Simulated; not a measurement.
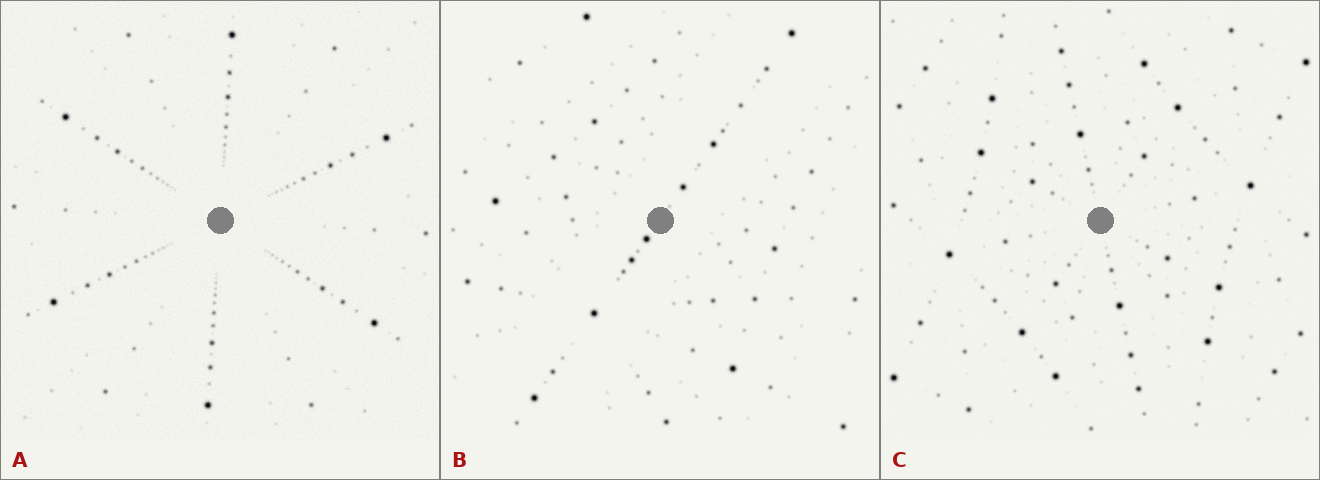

Simulated back-reflection Laue patterns (white X-rays, 0.45 to 2.2 Å, flat plate covering ±45° about the beam, kinematic intensities, seen from the source). Crystal: Ti, space group P6_3/mmc (No. 194), a = 2.94 Å, c = 4.65 Å (hexagonal axes). Structure: the end point of a relaxation with DFT PBE, scalar-relativistic, plane waves, PAW; the starting structure was generated, so it need not be a known form of this composition.

```
Ti
1.0
     2.93900    0.00000    0.00000
    -1.46950    2.54525    0.00000
     0.00000    0.00000    4.64975
Ti
2
Direct
  0.66667 0.33333 0.25000
  0.33333 0.66667 0.75000
```

> The directions [001], [100], [211] point towards the source, in some order. Which is which?

A: [001], symmetry 6mm (a sixfold axis with mirror lines). B: [211], symmetry m (one mirror line). C: [100], symmetry 2mm (a twofold axis with two mirror lines). The Laue class is 6/mmm.

Time and hardware: the PBE cell relaxation behind this (2 atoms in its input) took 1.7 min (wall time) on one thread (processor not recorded). The program was a development build.
